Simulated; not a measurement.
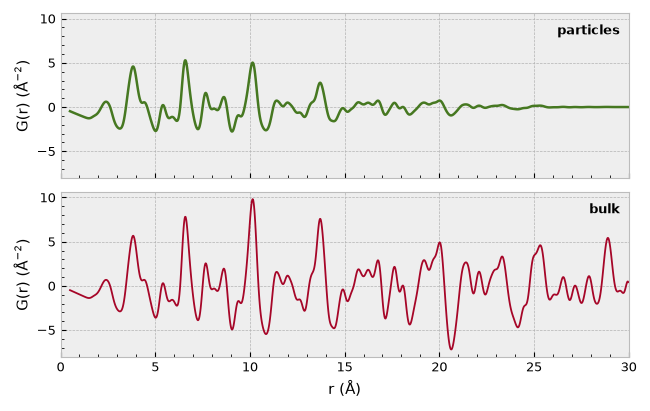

The curve is a calculated X-ray PDF: distances of the static structure, each pair weighted by the product of the atomic numbers (X-ray weights at Q = 0), broadened by Gaussians with σ = 0.15 Å, for spherical particles of CdF2 with the bulk structure: the bulk G(r) is multiplied by the envelope of a sphere of diameter D, 1 − 3r/2D + r³/2D³, with no surface relaxation. The number density is 0.0767 atoms per Å³. Structure used: a model structure set up as the input of an electronic-structure calculation (not necessarily at equilibrium). The cell comes from a structure generator, not from experiment.

### Estimate the particle diameter.

About 30 Å (3.0 nm): the signal is half of the bulk amplitude at r ≈ 10.4 Å and vanishes at r = D, fading from view somewhat earlier.

### Roughly how many atoms does one particle hold?

About 1100 (number density 0.0767 Å⁻³ times πD³/6).

The calculation behind this (6 atoms in its input) took 85 s of wall time on 2 threads of Arm Neoverse V1. The host was shared, so the time is rough. The program was a development build.
